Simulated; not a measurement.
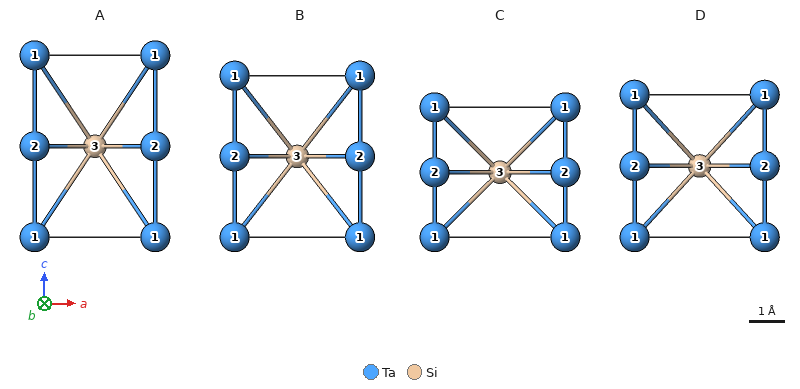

4 geometries from one relaxation of crystalline Ta2Si (a generated structure, set up in P4/mmm) (coarse preliminary run), in shuffled order. Style: ball-and-stick. Shown: the cell of the calculation, along the b axis.

Level of theory: DFT PBE, scalar-relativistic, plane waves, PAW. (plane-wave cutoff 420 eV; k-point mesh 6 × 6 × 6; occupations gaussian; smearing width 0.1 eV; no spin polarisation; cell and atoms relaxed; force threshold 0.04 eV/Å; at most 70 steps)

### Put them in the order of the run, from the start to the converged end.

C, D, B, A. They are steps 0, 2, 5, 14, at +4234 meV per atom, +1911 meV per atom, +302 meV per atom relative to the last. No atom moves by more than 0.005 Å relative to the cell. The volume changes by +19.2 %, with a = b 3.757 → 3.467 Å (−7.7 %), c 3.730 → 5.223 Å (+40.0 %). Among the contacts that change: Ta1–Ta2 1.865 → 2.611 Å, Ta1–Si3 3.246 → 3.582 Å, Ta2–Si3 2.657 → 2.452 Å. The space group stays P4/mmm (No. 123). Over 11 accepted moves (14 points after the start) the energy falls by 4234 meV per atom. All forces vanish by symmetry, so only the cell relaxes. The pressure goes from 104.49 to −0.06 GPa. The line search rejected the trial step at point 12 of the run, counted from 0. At 2 points the geometry stayed and the basis and grid were re-selected for the new cell (energy shift of 31.1 meV per atom at most each time).

The PBE cell relaxation behind this (3 atoms in its input) took 1.7 min of wall time on one thread of Intel Xeon at 2.5 GHz (Skylake/Cascade Lake), with a peak memory of 0.37 GiB. The command was `dft run input.yaml --threads 1 --pin off --max-ram 2560MiB --backend cpu --events-out ev --progress --plain --runs-dir out`. The host was shared, so the time is rough. The program was a development build.
